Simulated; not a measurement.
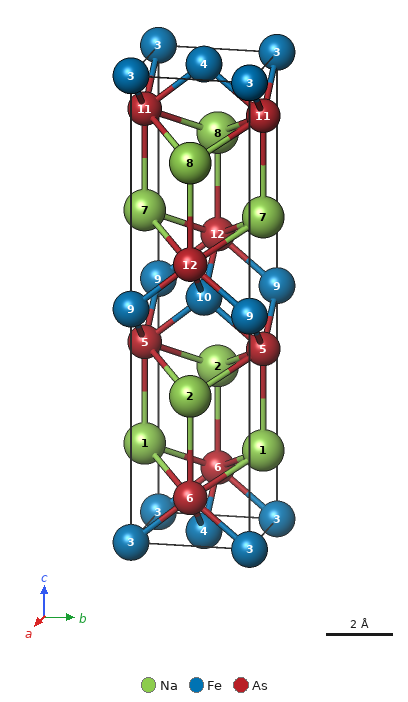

The starting structure (ball-and-stick view of the cell of the calculation, seen slightly off an axis; atoms are numbered from 1 in the order of the input).

Geometry relaxation of NaFeAs (part 1 of 3)

NaFeAs (P4/nmm, 12 atoms in the cell), computed with DFT, PBE, plane waves, PAW, spin-polarised.

Figures and captions count atoms from 1; the log counts them from 0 in places.

**The input**
```yaml
crystal:
  lattice:
    - [3.7255572688, 0.0, 0.0]
    - [0.0, 3.7255572688, 0.0]
    - [0.0, 0.0, 14.7850600304]
  atoms:
    - { symbol: Na, position: [0.5, 0.0, 0.1795177463] }
    - { symbol: Na, position: [0.0, 0.5, 0.3204825867] }
    - { symbol: Fe, position: [0.0, 0.0, 0.0], spin: 1.89 }
    - { symbol: Fe, position: [0.5, 0.5, 0.0], spin: 1.89 }
    - { symbol: As, position: [0.5, 0.0, 0.3970630494] }
    - { symbol: As, position: [0.0, 0.5, 0.1029367197] }
    - { symbol: Na, position: [0.5, 0.0, 0.6795174133] }
    - { symbol: Na, position: [0.0, 0.5, 0.8204822537] }
    - { symbol: Fe, position: [0.0, 0.0, 0.5], spin: -1.89 }
    - { symbol: Fe, position: [0.5, 0.5, 0.5], spin: -1.89 }
    - { symbol: As, position: [0.5, 0.0, 0.8970632803] }
    - { symbol: As, position: [0.0, 0.5, 0.6029369506] }
basis:
  ecutwfc: 300
  ecutrho_ratio: 4
kpoints:
  mp_grid: { grid: [4, 4, 1] }
hamiltonian:
  xc: pbe
scf:
  occupations: { method: gaussian, width: 0.05 }
output:
  forces: true
  stress: true
  eigenvalues: true
  populations: true
magnetization:
  spin_polarized: true
relax:
  f_tol: 0.01
  max_steps: 40
  cell: { stress_tol: 0.1, fix: [volume] }
```

Launch command:
```bash
dft run input.yaml --threads 2 --pin off --max-ram 5120MiB --backend cpu --events-out ev --progress --plain --runs-dir out
```

**Log**
```
Warning: basis.ecutwfc = 300 eV is below the records' recommended 420 eV, and the density's cutoff is lower with it unless basis.ecutrho_ratio is high enough to keep the records' density cutoff: compare with a run at a higher cutoff
Warning: basis.ecutrho_ratio = 4 (ecutrho = 1200 eV) is below the records' recommended 1680 eV
Engine: dft, aarch64-unknown-linux-gnu
Pseudopotentials: kind: paw
Pseudopotential: Na, paw, valence charge 9, recommended cutoff 420 eV (normal), Na.paw
Pseudopotential: Fe, paw, valence charge 16, recommended cutoff 420 eV (normal), Fe.paw
Pseudopotential: As, paw, valence charge 15, recommended cutoff 420 eV (normal), As.paw
Functional definition: PBE
  parameter kappa = 0.804
  parameter beta = 0.06672455060314922
  exchange = pbe_x(kappa = kappa, mu = beta*pi^2/3)
  correlation = pbe_c(beta = beta)
Crystal: 12 atoms, lattice volume = 205.213 Å³
Basis set: ecut = 300 eV, 2449 PW (Γ), exchange–correlation on 48×48×180 points (8 copies of the dense FFT grid, shifted against one another)
Bands: 101, of which v1, the nominal top of the filled ones, is band 80 counted from 1 (79 counted from 0)
Symmetry: 16 space group operations
Space group: P4/nmm (ITA 129), of the structure as read, at distance tolerance 5.9e-5 Å
Magnetic group: BNS 129.420 (UNI 1080), of the structure as read, at distance tolerance 5.9e-5 Å
k-points: 6 of 16
Non-local potential: Na, projectors of the file, l = 0: 3, l = 1: 2, l = 2: 1
Non-local potential: Fe, projectors of the file, l = 0: 3, l = 1: 2, l = 2: 3, l = 3: 1
Non-local potential: As, projectors of the file, l = 0: 2, l = 1: 2, l = 2: 3, l = 3: 1
PAW form: soft (Blöchl's): semilocal exchange-correlation on the pseudo side does not see the compensation charge
PAW one-centre angular grid: Na, 110 points (default); XC on 64 Gauss nodes
PAW one-centre angular grid: Fe, 590 points (default); XC on 64 Gauss nodes
PAW one-centre angular grid: As, 590 points (default); XC on 64 Gauss nodes
Initial density: superposition of atomic densities (chi_scale 0.1, normalization cell, long waves kept (reshape's long-wave potential 0.21 eV rms))
Starting moments: Σ|m| = 7.56 μB on 4 of 12 sites
Starting magnetic order: antiferromagnet; a translation exchanges its spin sublattices: spin-degenerate at every k-point
Initial wavefunctions: pseudopotential atomic-orbital guess
Functional: x = pbe(κ = 0.804, μ = 0.2195149727645171), c = pbe(β = 0.06672455060314922)
WARN: the translation (0, 0, 0.5) carries every atom to within crystal.symmetry.tolerance of an atom of its element with the starting moment reversed, but both spin channels are solved: site 7 translated lies 3.33e-7 (fractional; 4.92e-6 Å) from site 1 (counted from 0 in this solve's list of atoms, which can differ from the deck's where the deck declares a space group, asks for a supercell or sets defects), and one channel is solved only where every such distance is under 5.68e-14 (fractional). A two-channel solve makes about twice the Hamiltonian applications of a one-channel solve. Where the deck types every atom, coordinates typed digit for digit as the partner's plus the translation, between 0 and 1 (0.2553 and 0.7553), lie under that distance; relaxed ones, or ones converted from Cartesian, may not. crystal.symmetry.spin_inversion_symmetry: false solves both channels without this notice (see the input reference for what else it changes)
iter 1 solved again at ethr=3.00e-3 eV; its pass at ethr=3.10e-3 eV (dr2=4.79e0 eV) is discarded
SCF iter   1: F=—  HF=-43290.900783 eV  |F-HF|=—  |Δ(HF+E_count)|=         —  Δρ=2.78e-2 (↑2.78e-2 ↓2.78e-2)  dr2=4.80e0  dr2_m=3.76e-1  M=-0.000 μB ∫|m|=7.662 μB  β_m=0.30  ethr=3.00e-3  ⟨swp⟩=1.6  Hψ=5111  notcnv=0
Mixer restart at iter 1: flushing history
preconditioner: auto → Kerker (q_TF=auto, 2.617 Å⁻¹)  [metal: Δε(μ)=0.032 eV  Ē_g=7.354 eV  σ=0.050 eV  W_gap=0.34  n_scr=68 (ndim 8)  ℏωp=19.4 eV  f_vac=0.011  D(μ)=11.55/eV (n_scr^D=102)]
spin=Collinear: Kerker preconditioning applied to the charge; magnetization (m = ρ↑ − ρ↓) channel mixes plain (no charge-response kernel on spin).
SCF iter   2: F=—  HF=-43291.386438 eV  |F-HF|=—  |Δ(HF+E_count)|=   4.86e-1  Δρ=2.16e-2 (↑2.16e-2 ↓2.16e-2)  dr2=3.63e0  dr2_m=2.05e-1  M=0.000 μB ∫|m|=7.594 μB  β_m=0.65  ethr=3.00e-3  ⟨swp⟩=2.0  Hψ=1416  notcnv=0
preconditioner: auto → Resta (q_TF=auto, 2.617 Å⁻¹)  ε∞=7.9  [insulator: Δε(μ)=0.075 eV  Ē_g=7.406 eV  σ=0.050 eV  W_gap=0.65  n_scr=68 (ndim 8)  ℏωp=19.4 eV  f_vac=0.015  D(μ)=8.23/eV (n_scr^D=68)  ε∞_Penn≈7.9]
spin=Collinear: Resta preconditioning applied to the charge; magnetization (m = ρ↑ − ρ↓) channel mixes plain (no charge-response kernel on spin).
SCF iter   3: F=—  HF=-43293.433980 eV  |F-HF|=—  |Δ(HF+E_count)|=    2.05e0  Δρ=1.06e-2 (↑1.06e-2 ↓1.06e-2)  dr2=4.88e-1  dr2_m=2.27e-2  M=-0.000 μB ∫|m|=7.546 μB  β_m=0.66  ethr=2.27e-3  ⟨swp⟩=3.2  Hψ=2198  notcnv=0  defer=50
SCF iter   4: F=—  HF=-43293.206738 eV  |F-HF|=—  |Δ(HF+E_count)|=   2.27e-1  Δρ=4.22e-3 (↑4.22e-3 ↓4.22e-3)  dr2=2.29e-1  dr2_m=1.14e-3  M=0.000 μB ∫|m|=7.525 μB  β_m=0.65  ethr=3.05e-4  ⟨swp⟩=2.2  Hψ=2360  notcnv=0  defer=146
SCF iter   5: F=—  HF=-43293.155070 eV  |F-HF|=—  |Δ(HF+E_count)|=         —  Δρ=1.68e-3 (↑1.68e-3 ↓1.68e-3)  dr2=1.59e-2  dr2_m=7.40e-5  M=-0.000 μB ∫|m|=7.560 μB  β_m=0.65  ethr=1.43e-4  ⟨swp⟩=2.0  Hψ=1612  notcnv=0  defer=146
SCF iter   6: F=—  HF=-43293.169044 eV  |F-HF|=—  |Δ(HF+E_count)|=   1.40e-2  Δρ=1.36e-3 (↑1.35e-3 ↓1.36e-3)  dr2=1.40e-2  dr2_m=1.01e-4  M=0.000 μB ∫|m|=7.575 μB  β_m=0.83  ethr=9.91e-6  ⟨swp⟩=1.6  Hψ=1455  notcnv=0  defer=144
SCF iter   7: F=—  HF=-43293.174805 eV  |F-HF|=—  |Δ(HF+E_count)|=   5.76e-3  Δρ=2.12e-4 (↑1.86e-4 ↓2.12e-4)  dr2=3.97e-4  dr2_m=1.07e-5  M=-0.002 μB ∫|m|=7.583 μB  β_m=0.87  ethr=8.76e-6  ⟨swp⟩=2.0  Hψ=1605  notcnv=0  defer=144
SCF iter   8: F=—  HF=-43293.174908 eV  |F-HF|=—  |Δ(HF+E_count)|=   1.03e-4  Δρ=3.14e-4 (↑3.14e-4 ↓2.25e-4)  dr2=7.18e-4  dr2_m=1.21e-5  M=0.006 μB ∫|m|=7.583 μB  β_m=0.87  ethr=2.48e-7  ⟨swp⟩=2.0  Hψ=2135  notcnv=0  defer=144
SCF iter   9: F=—  HF=-43293.174937 eV  |F-HF|=—  |Δ(HF+E_count)|=   2.84e-5  Δρ=2.40e-4 (↑1.80e-4 ↓2.40e-4)  dr2=4.65e-4  dr2_m=8.34e-6  M=-0.005 μB ∫|m|=7.583 μB  β_m=0.78  ethr=2.48e-7  ⟨swp⟩=2.0  Hψ=1435  notcnv=0  defer=144
SCF iter  10: F=—  HF=-43293.174942 eV  |F-HF|=—  |Δ(HF+E_count)|=   5.31e-6  Δρ=3.09e-5 (↑2.83e-5 ↓3.09e-5)  dr2=1.16e-5  dr2_m=2.54e-7  M=0.001 μB ∫|m|=7.583 μB  β_m=0.74  ethr=2.48e-7  ⟨swp⟩=2.0  Hψ=1412  notcnv=0  defer=144
SCF iter  11: F=—  HF=-43293.174740 eV  |F-HF|=—  |Δ(HF+E_count)|=   2.02e-4  Δρ=1.24e-5 (↑1.14e-5 ↓1.24e-5)  dr2=1.69e-6  dr2_m=2.57e-8  M=-0.000 μB ∫|m|=7.583 μB  β_m=0.84  ethr=7.23e-9  ⟨swp⟩=2.0  Hψ=1961  notcnv=0  defer=144
SCF iter  12: F=—  HF=-43293.174741 eV  |F-HF|=—  |Δ(HF+E_count)|=   5.72e-7  Δρ=7.96e-6 (↑7.80e-6 ↓7.96e-6)  dr2=5.06e-7  dr2_m=1.50e-8  M=-0.000 μB ∫|m|=7.583 μB  β_m=0.82  ethr=1.06e-9  ⟨swp⟩=2.1  Hψ=1937  notcnv=0  defer=144
SCF iter  13: F=—  HF=-43293.174741 eV  |F-HF|=—  |Δ(HF+E_count)|=   5.77e-8  Δρ=3.64e-6 (↑3.08e-6 ↓3.64e-6)  dr2=1.02e-7  dr2_m=1.75e-9  M=-0.000 μB ∫|m|=7.583 μB  β_m=0.91  ethr=3.16e-10  ⟨swp⟩=2.0  Hψ=1930  notcnv=0  defer=144
SCF iter  14: F=—  HF=-43293.174741 eV  |F-HF|=—  |Δ(HF+E_count)|=   1.38e-8  Δρ=9.70e-7 (↑9.56e-7 ↓9.70e-7)  dr2=8.62e-9  dr2_m=8.66e-11  M=0.000 μB ∫|m|=7.583 μB  β_m=0.90  ethr=6.38e-11  ⟨swp⟩=2.0  Hψ=1463  notcnv=0  defer=144
SCF iter  15: F=-43293.174741 eV  HF=-43293.174741 eV  |F-HF|=1.96e-9  |Δ(HF+E_count)|=  1.89e-10  Δρ=4.22e-7 (↑4.22e-7 ↓3.70e-7)  dr2=2.08e-9  dr2_m=1.47e-11  M=-0.000 μB ∫|m|=7.583 μB  ethr=5.39e-12  ⟨swp⟩=6.1  Hψ=4204  notcnv=0
SCF 1 converged in 15 iterations: F = -43293.174741 eV  dr2 = 2.08e-9
  greatest PAW one-centre occupation: 1.003 electrons in one spin orbital (limit 2), on the Fe atom at site 3 (counted from 0), in its partial waves of l = 1
relax step   1: F+E_penalty+E_count = -43293.17474089 eV  Δ(F+E_penalty+E_count) = +0.000e0 eV  max|allowed force component| = 1.747e-1 eV/Å  Δτ_max = 0.0000 Å  P = +2.761 GPa  Ω = 205.213 Å³  fix = [volume]  reactions: volume +2.761 GPa  (15 SCF iters, dr2 threshold 1.00e-7 eV, accepted)
Basis set: ecut = 300 eV, 2441 PW (Γ), exchange–correlation on 48×48×180 points (8 copies of the dense FFT grid, shifted against one another)
Initial density: handed on by an earlier stage of this run
Starting moments: Σ|m| = 7.56 μB on 4 of 12 sites; this step starts from the density that it was given
Initial wavefunctions: those handed on with the density
the translation (0, 0, 0.5) carries every atom to within crystal.symmetry.tolerance of an atom of its element with the starting moment reversed, but both spin channels are solved: site 0 translated lies 5.74e-7 (fractional; 8.39e-6 Å) from site 6 (counted from 0 in this solve's list of atoms, which can differ from the deck's where the deck declares a space group, asks for a supercell or sets defects), and one channel is solved only where every such distance is under 5.68e-14 (fractional). A two-channel solve makes about twice the Hamiltonian applications of a one-channel solve. Where the deck types every atom, coordinates typed digit for digit as the partner's plus the translation, between 0 and 1 (0.2553 and 0.7553), lie under that distance; relaxed ones, or ones converted from Cartesian, may not. crystal.symmetry.spin_inversion_symmetry: false solves both channels without this notice (see the input reference for what else it changes)
iter 1 solved again at ethr=3.80e-6 eV; its pass at ethr=3.10e-3 eV (dr2=6.08e-3 eV) is discarded
SCF iter   1: F=—  HF=-43293.182001 eV  |F-HF|=—  |Δ(HF+E_count)|=         —  Δρ=1.07e-3 (↑1.07e-3 ↓1.07e-3)  dr2=6.10e-3  dr2_m=2.35e-4  M=-0.000 μB ∫|m|=7.593 μB  β_m=0.65  ethr=3.80e-6  ⟨swp⟩=2.3  Hψ=4748  notcnv=0
preconditioner: auto → Resta (q_TF=auto, 2.617 Å⁻¹)  ε∞=7.7  [insulator: Δε(μ)=0.197 eV  Ē_g=7.515 eV  σ=0.050 eV  W_gap=0.75  n_scr=68 (ndim 8)  ℏωp=19.4 eV  f_vac=0.074  D(μ)=4.63/eV (n_scr^D=28)  ε∞_Penn≈7.7]
spin=Collinear: Resta preconditioning applied to the charge; magnetization (m = ρ↑ − ρ↓) channel mixes plain (no charge-response kernel on spin).
SCF iter   2: F=—  HF=-43293.181056 eV  |F-HF|=—  |Δ(HF+E_count)|=   9.45e-4  Δρ=5.39e-4 (↑5.38e-4 ↓5.39e-4)  dr2=1.24e-3  dr2_m=2.63e-5  M=-0.000 μB ∫|m|=7.594 μB  β_m=0.49  ethr=3.80e-6  ⟨swp⟩=2.0  Hψ=1586  notcnv=0
SCF iter   3: F=—  HF=-43293.181501 eV  |F-HF|=—  |Δ(HF+E_count)|=   4.45e-4  Δρ=2.58e-4 (↑2.58e-4 ↓2.58e-4)  dr2=2.95e-4  dr2_m=2.44e-5  M=-0.000 μB ∫|m|=7.598 μB  β_m=0.61  ethr=7.72e-7  ⟨swp⟩=2.0  Hψ=2125  notcnv=0
SCF iter   4: F=—  HF=-43293.181819 eV  |F-HF|=—  |Δ(HF+E_count)|=   3.17e-4  Δρ=1.57e-4 (↑1.57e-4 ↓1.57e-4)  dr2=1.82e-4  dr2_m=7.61e-6  M=-0.000 μB ∫|m|=7.602 μB  β_m=0.80  ethr=1.84e-7  ⟨swp⟩=1.7  Hψ=1624  notcnv=0
SCF iter   5: F=—  HF=-43293.182054 eV  |F-HF|=—  |Δ(HF+E_count)|=   2.36e-4  Δρ=4.30e-5 (↑4.20e-5 ↓4.30e-5)  dr2=1.19e-5  dr2_m=1.07e-6  M=-0.000 μB ∫|m|=7.606 μB  β_m=0.82  ethr=1.14e-7  ⟨swp⟩=2.0  Hψ=2113  notcnv=0
SCF iter   6: F=—  HF=-43293.182060 eV  |F-HF|=—  |Δ(HF+E_count)|=   6.19e-6  Δρ=1.81e-5 (↑1.81e-5 ↓1.60e-5)  dr2=1.77e-6  dr2_m=1.63e-8  M=0.000 μB ∫|m|=7.607 μB  β_m=0.72  ethr=7.43e-9  ⟨swp⟩=2.0  Hψ=2093  notcnv=0
SCF iter   7: F=—  HF=-43293.182060 eV  |F-HF|=—  |Δ(HF+E_count)|=   4.72e-7  Δρ=1.15e-5 (↑1.08e-5 ↓1.15e-5)  dr2=9.32e-7  dr2_m=1.57e-9  M=-0.000 μB ∫|m|=7.607 μB  β_m=0.86  ethr=1.11e-9  ⟨swp⟩=2.0  Hψ=1902  notcnv=0
SCF iter   8: F=—  HF=-43293.182061 eV  |F-HF|=—  |Δ(HF+E_count)|=   8.79e-7  Δρ=5.20e-6 (↑5.20e-6 ↓4.00e-6)  dr2=1.85e-7  dr2_m=2.74e-9  M=0.000 μB ∫|m|=7.607 μB  β_m=0.85  ethr=5.82e-10  ⟨swp⟩=2.0  Hψ=1998  notcnv=0
SCF iter   9: F=-43293.182060 eV  HF=-43293.182061 eV  |F-HF|=4.26e-7  |Δ(HF+E_count)|=   1.95e-7  Δρ=6.46e-6 (↑6.43e-6 ↓6.46e-6)  dr2=4.55e-7  dr2_m=4.32e-9  M=-0.000 μB ∫|m|=7.607 μB  ethr=1.16e-10  ⟨swp⟩=1.0  Hψ=3342  notcnv=0
SCF 2 converged in 9 iterations: F = -43293.182060 eV  dr2 = 4.55e-7
[... from here on the iterations of each SCF are left out, up to the last one ...]
```

Time and hardware: the run behind this (12 atoms in its input) needed 41 s on 2 threads of Arm Neoverse V1, with a peak memory of 0.58 GiB. The host was shared, so the time is rough. The program was a development build.
